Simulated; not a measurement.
System: Br.

How it was computed, with an electronic-structure code: a formula put on the sites of a structure type, uncorrected energy per atom over the elements' standard states (H N O F Cl as gases), plane-wave PAW DFT, cell and atoms relaxed at 0 K and 0 GPa, spin start parallel or as listed, metals to 4 meV/atom. Level: PBE, no spin polarisation.

```json
{"setting": "wave cutoff", "value": "420 eV"}
```

The names give the starting types; a cell can relax into another structure.

Predict the energy above the element's standard state of each starting structure type. The cases: O type; graphite type; C type.

The same space group, volume and energy are reached by graphite type and C type (No. 194). The lowest is O type, at 0.053 eV/atom; the next, graphite type, is 0.296 eV/atom higher.

```
starting structure type  energy above the element's standard state (eV/atom)  volume per atom (Å³)  final space group number
                 O type                                                0.053                 44.23                        69
          graphite type                                                0.349                 46.99                       194
                 C type                                                0.349                 47.12                       194
```

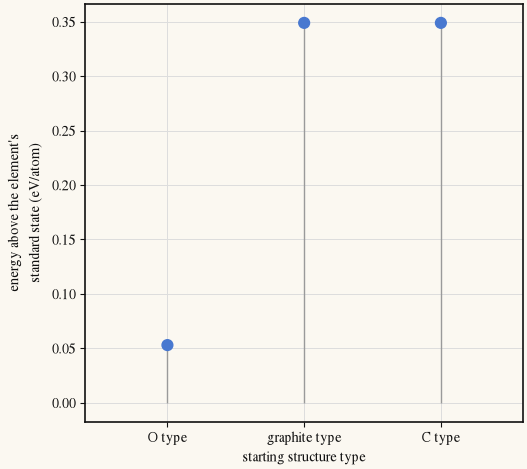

Note: a crossing between the sampled k points may be missed; weakly bound, no dispersion correction.

Time and hardware: 3 timed runs behind this (PBE cell relaxation; inputs of 2 to 4 atoms) needed 23 to 64 s of wall time each, on one thread (processor not recorded). The program was a development build.
